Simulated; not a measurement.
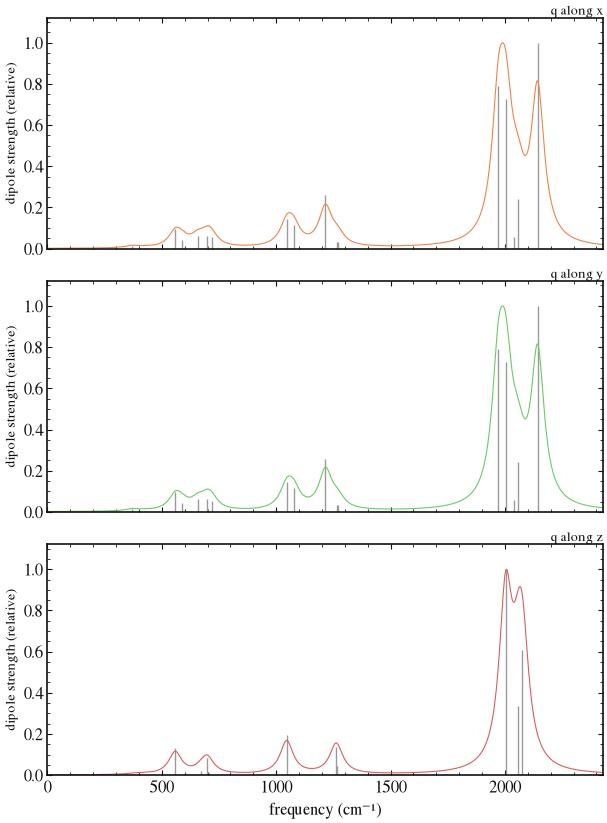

Computed with an electronic-structure code: optical phonons of an insulator on the approach to the zone centre along x, y and z with the field of polar modes, imaginary frequencies are negative; plane waves with PAW datasets. Level: PBE, no spin polarisation.

- wave cutoff: 420 eV
- k mesh: 6×6×4
- occupations: fixed
- pressure: 0 GPa

The given structure:
```
CELL_PARAMETERS angstrom
5.99483 0.00000 0.00000
-2.99741 5.19167 0.00000
0.00000 0.00000 5.43466
ATOMIC_POSITIONS crystal
Be 0.27727 0.47354 0.91332
Be 0.52646 0.80373 0.24665
Be 0.19627 0.72273 0.57999
Be 0.72273 0.52646 0.41332
Be 0.47354 0.19627 0.74665
Be 0.80373 0.27727 0.07999
H 0.49476 0.70560 0.00256
H 0.21085 0.50524 0.66923
H 0.35760 0.28539 0.91832
H 0.07222 0.35760 0.08499
H 0.29440 0.78915 0.33590
H 0.64240 0.71461 0.41832
H 0.71461 0.07222 0.25166
H 0.92778 0.64240 0.58499
H 0.28539 0.92778 0.75166
H 0.50524 0.29440 0.50256
H 0.78915 0.49476 0.16923
H 0.70560 0.21085 0.83590
```

**Figure.** Polar optical modes, transverse and longitudinal, for each direction of approach to the zone centre for BeH₂, space group P6_1 (No. 169) (cell built by us, not taken from a database). Lines are broadened by Lorentzians of 69 cm⁻¹ full width; each panel is scaled to its strongest line.

Cost: the PBE phonon run behind this took 6 min on one thread of Arm Neoverse V1, with a peak memory of 1.5 GiB. Launch command: `dft run input.yaml --threads 1 --pin off --max-ram 2560MiB --backend cpu --events-out ev --progress --plain --runs-dir out`. The host was shared with other jobs. The program was a development build.
